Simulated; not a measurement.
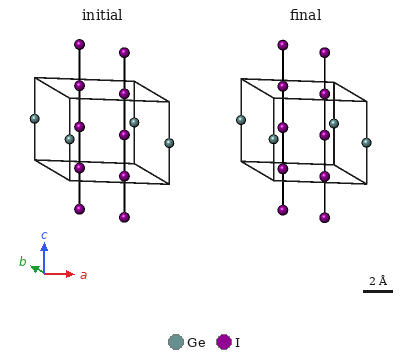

The structure of a crystal of GeI4 (a generated structure, set up in P6/mmm) (coarse preliminary run) before (left) and after (right) a relaxation, at one scale.

The picture is a ball-and-stick view of the cell of the calculation, seen slightly off an axis.

These are results of DFT PBE, scalar-relativistic, plane waves, PAW, not measurements. Settings: plane-wave cutoff 420 eV; k-point mesh 3 × 3 × 4; occupations gaussian; smearing width 0.1 eV; no spin polarisation; cell and atoms relaxed; force threshold 0.04 eV/Å; at most 70 steps.

Describe what moved and what it gained.

After 2 accepted moves (3 points after the start) the energy has fallen by 0.167 eV per cell of the calculation. All forces vanish by symmetry, so only the cell relaxes. Pressure: −0.67 GPa at the start and −0.15 GPa at the end. The SCF was repeated once at an unchanged geometry on a basis and grid sized afresh for the cell, which shifted the energy by 2.5 meV per cell of the calculation at most. The atoms keep their places relative to the cell (all moves are under 0.005 Å). Cell: a = b 7.190 → 6.704 Å (−6.8 %), c 5.999 → 6.013 Å (+0.2 %). Volume −12.9 %. Some distances before and after: I–I 3.000 → 3.007 Å. The space group stays P6/mmm (No. 191).

Run time: a run of the PBE cell relaxation behind this (5 atoms in its input) took 21 s (wall time) on one thread of Intel Xeon 6975P-C (Granite Rapids), with a peak memory of 0.59 GiB. Launch command: `dft run input.yaml --threads 1 --pin off --max-ram 2560MiB --backend cpu --events-out ev --progress --plain --runs-dir out`. The host was shared, and the program was a development build.
